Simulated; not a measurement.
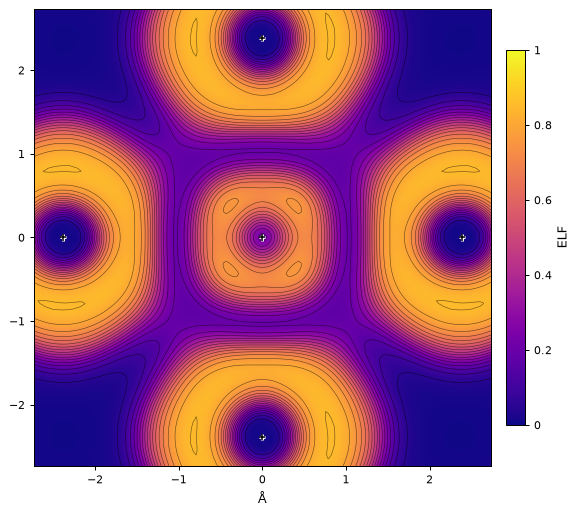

The electron localisation function on a plane through atoms (crosses mark nuclei in the plane).

All numbers below come from an electronic-structure code, DFT, PBE, plane waves, PAW.

Candidates:
A. Te2Mo, a = 6.64 Å, b = 6.64 Å, c = 3.63 Å, α = 90.00°, β = 90.00°, γ = 90.00°. Space group P4₂/mnm; started from the rutile prototype, which need not be the ambient phase; computed without spin polarisation.
B. MoS2, a = 4.77 Å, b = 4.77 Å, c = 9.30 Å, α = 90.00°, β = 90.00°, γ = 90.00°. Space group I4₁/amd; started from the anatase prototype, which need not be the ambient phase; computed without spin polarisation.
C. SnO2, a = 4.76 Å, b = 4.76 Å, c = 3.20 Å, α = 90.00°, β = 90.00°, γ = 90.00°. Space group P4₂/mnm; started from the rutile prototype, which need not be the ambient phase; computed pressure about 8 GPa in this cell.

Q: Which system is this?

A: Candidate B: MoS2 on the (001) plane of the conventional cell, which holds Mo and S. Mo–S (2.39 Å): the ELF peaks at about 0.85 in the valence shell of S, 0.8 Å from its nucleus, and is about 0.35 at the midpoint.

Cost: 3 timed runs behind this (PBE band structure; inputs of 6 atoms) took 3.6 to 11 s of wall time each, on 2 threads of AMD EPYC 7R13 (Zen 3). The hosts were shared, so the times are rough. The program was a development build.
